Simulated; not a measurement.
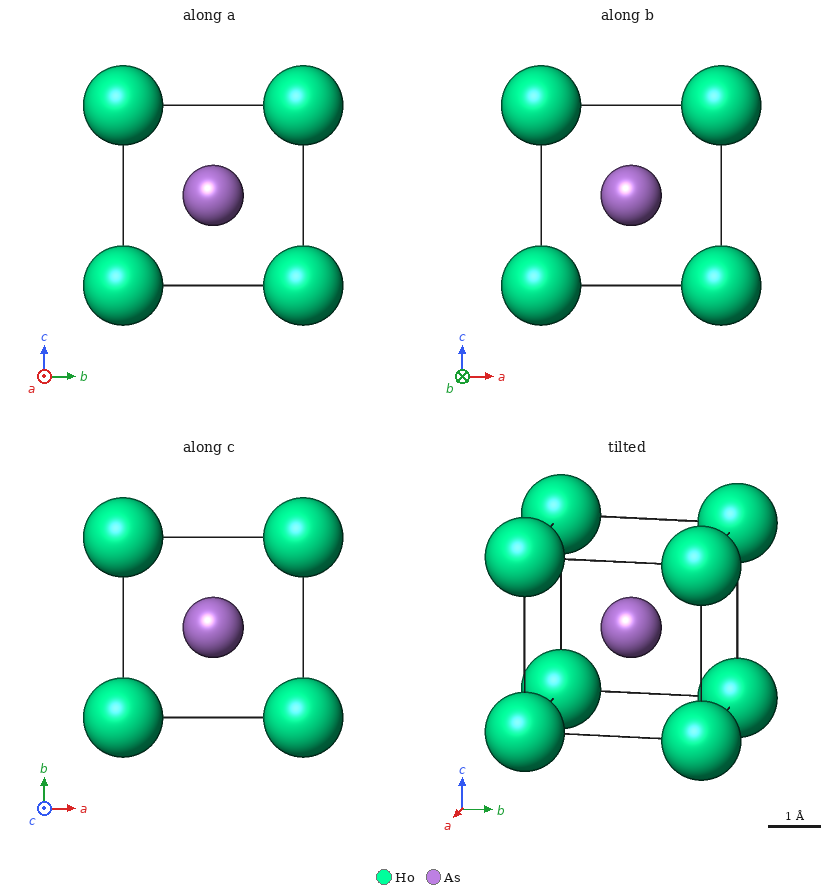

The image is a spheres-only drawing of a crystal, viewed along the a axis, along the b axis, along the c axis and slightly off an axis. The wireframe shows the conventional unit cell.

Lattice parameters: a = 3.523 Å, b = 3.523 Å, c = 3.523 Å, α = 90.00°, β = 90.00°, γ = 90.00°.

> Convert the drawing into a table of Wyckoff sites.

Space group Pm-3m (No. 221).
```csv
atom,site,x,y,z
Ho,1a,0.0000,0.0000,0.0000
As,1b,0.5000,0.5000,0.5000
```

Its origin is a structure type filled with these elements by a generator (whether the compound takes this form wasn't checked). The cell was then set to another volume. It went into a calculation with the program.

Timing: the PBEsol single point behind this (2 atoms in its input) took 36 s on 4 threads (processor not recorded). The program was a development build.
